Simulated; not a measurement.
Input of the run:

```
crystal:
  lattice:
    - [3.5836715139, 0.0, 0.0]
    - [0.0, 3.5836715139, 0.0]
    - [0.0, 0.0, 3.5836715139]
  atoms:
    - { symbol: Gd, position: [0.0, 0.0, 0.0], spin: 8.03 }
    - { symbol: Zn, position: [0.5, 0.5, 0.5] }
basis:
  ecutwfc: 500
  ecutrho_ratio: 4
kpoints:
  mp_grid: { grid: [10, 10, 10] }
  band_path:
    path:
      - [[0.0, 0.0, 0.0], [0.0, 0.5, 0.0], [0.5, 0.5, 0.0], [0.0, 0.0, 0.0], [0.5, 0.5, 0.5], [0.0, 0.5, 0.0]]
      - [[0.5, 0.5, 0.5], [0.5, 0.5, 0.0]]
    npoints: 14
hamiltonian:
  xc: r2scan
scf:
  occupations: { method: gaussian, width: 0.05 }
  n_extra_bands: 19
output:
  forces: true
  stress: true
  eigenvalues: true
  populations: true
  hubbard: { sites: [{ species: Gd, l: f }] }
  dos: { projected: true, de: 0.02, nscf_kmesh: { grid: [15, 15, 15] } }
  bader: true
  write_density: true
  write_potential: true
  elf: true
  volumetric_format: npy
magnetization:
  spin_polarized: true
checkpoint:
  read: start.run
  write: ck
  compress: false
  write_wavefunctions: false
  write_every: 100000
```

Command:
```bash
dft run input.yaml --threads 2 --pin off --max-ram 2662MiB --backend cpu --events-out ev --progress --plain --runs-dir out
```

Predict the main features of the band structure and density of states. The path is Γ–X–M–Γ–R–X|R–M.

A metal: 2 spin-up and 3 spin-down bands cross the Fermi level along this path. Bands cross the Fermi level on every line of the path. At X the nearest levels lie 0.19 eV below and 1.27 eV above the Fermi level. The density of states at the Fermi level isn't well fixed here: it changes fast, and within 0.3 eV it runs from 0.81 to 1.9 per eV and cell.

Spin-orbit coupling is left out, which matters for Gd.

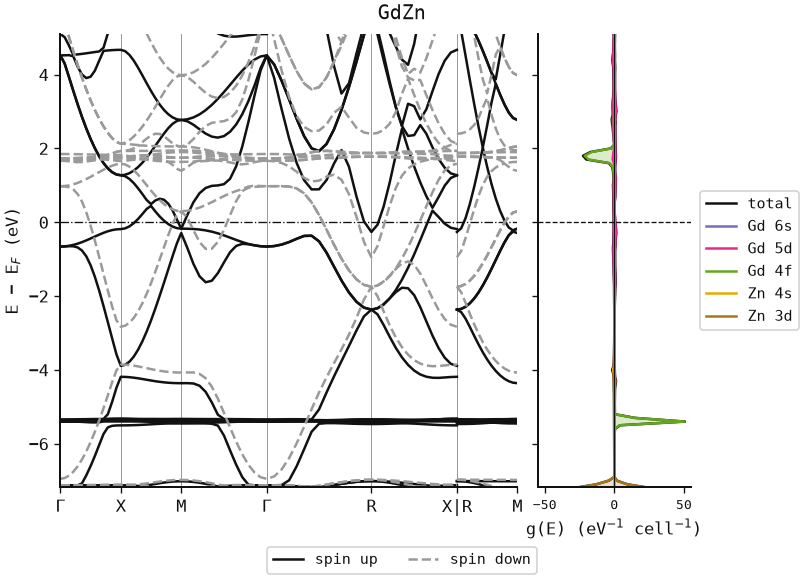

Band structure and density of states. Energies are counted from the Fermi level. The partial curves are projected on Löwdin-orthogonalised atomic shells. Spin-down states are drawn negative.

A run of the calculation behind this (2 atoms in its input, 2 SCF iterations) took 34 s of wall time on 2 threads of Arm Neoverse V2, with a peak memory of 0.55 GiB. The host was shared, so the time is rough. The program was a development build.
